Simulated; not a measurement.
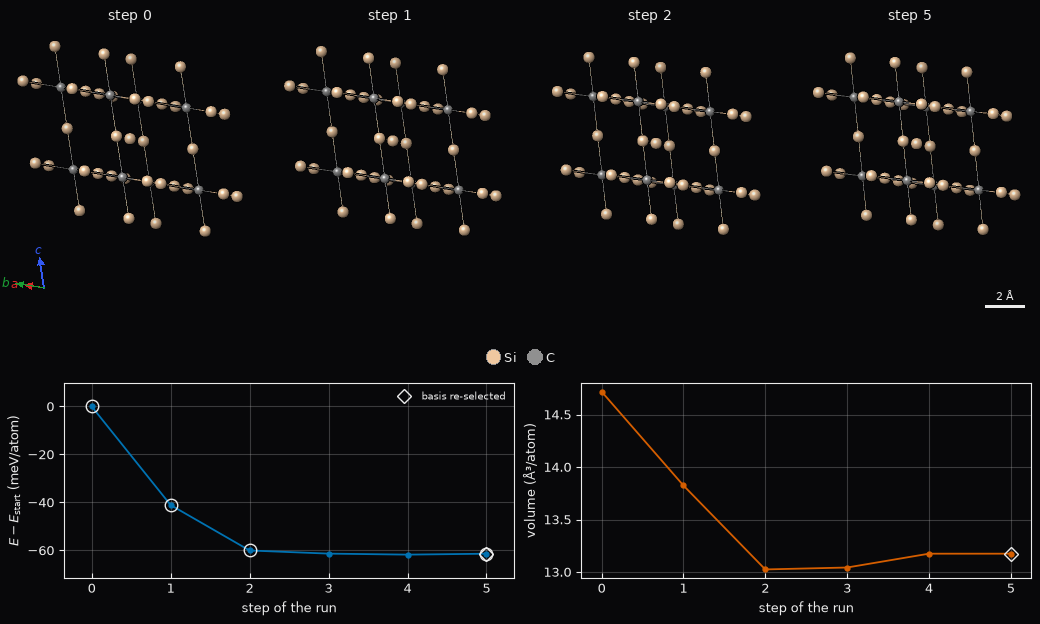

Frames of a relaxation of a crystal of Si₄C (a generated structure, set up in R-3m) (coarse preliminary run), marked on the history of the run. Style: ball-and-stick. Shown: the cell of the calculation, from a free direction.

These are results of DFT PBE, scalar-relativistic, plane waves, PAW, not measurements.

Input file:
```yaml
crystal:
  lattice:
    - [2.63748916, 1.52275508, 3.05391114]
    - [-2.63748916, 1.52275508, 3.05391114]
    - [0.0, -3.04551015, 3.05391114]
  atoms:
    - { symbol: Si, position: [0.5, 0.5, 0.5] }
    - { symbol: Si, position: [0.0, 0.0, 0.5] }
    - { symbol: Si, position: [0.5, 0.0, 0.0] }
    - { symbol: Si, position: [0.0, 0.5, 0.0] }
    - { symbol: C, position: [0.0, 0.0, 0.0] }
basis:
  ecutwfc: 420
kpoints:
  mp_grid: { grid: [6, 6, 6] }
hamiltonian:
  xc: pbe
scf:
  occupations: { method: gaussian, width: 0.1 }
  lower_state_search: "off"
output:
  forces: true
  stress: true
  eigenvalues: true
relax:
  adjacent_minimum: "off"
  f_tol: 0.04
  max_steps: 70
  cell: { stress_tol: 0.4 }
```

Launched with:
```bash
dft run input.yaml --threads 1 --pin off --max-ram 2560MiB --backend cpu --events-out ev --progress --plain --runs-dir out
```

Question: Describe the path.

Answer: The atoms keep their places relative to the cell (all moves are under 0.005 Å). The drawn cell changes as follows: a = b = c 4.313 → 4.099 Å (−5.0 %), α 75.4° → 79.7°, β 75.4° → 79.7°, γ 75.4° → 79.7°; the volume changes by −10.5 %. Among the contacts that change: Si2–C5 2.156 → 2.049 Å. Among the angles between lasting bonds that change: Si2–C5–Si3 75.4° → 79.7°, Si2–C5–Si3 104.6° → 100.3°. The space group stays R-3m (No. 166). Over 4 accepted moves (5 points after the start) the energy falls by 61.4 meV per atom. All forces vanish by symmetry, so only the cell relaxes. Pressure: −8.22 GPa at the start and −0.33 GPa at the end. At 1 point the geometry stayed and the basis and grid were re-selected for the new cell (energy shift of 0.4 meV per atom at most each time). Energy changes below include the shifts from bases selected anew. From step 0 to 1: volume −6.1 %, energy −41.1 meV per atom. From step 1 to 2: volume −5.8 %, energy −18.9 meV per atom. From step 2 to 5: volume +1.2 %, energy −1.3 meV per atom.

| step | E − E(0), meV/atom | pressure, GPa | volume, Å³/atom | note |
| --- | --- | --- | --- | --- |
| 0 | 0.00 | -8.22 | 14.718 |  |
| 1 | -41.11 | -3.89 | 13.824 |  |
| 2 | -60.04 | 1.18 | 13.024 |  |
| 3 | -61.35 | 0.73 | 13.043 |  |
| 4 | -61.77 | -0.29 | 13.174 |  |
| 5 | -61.39 | -0.33 | 13.174 | same geometry, new basis |

Timing: the PBE cell relaxation behind this (5 atoms in its input) took 26 s of wall time on one thread of AMD EPYC (Zen 3), with a peak memory of 0.37 GiB. The host was shared, so the time is rough. The program was a development build.
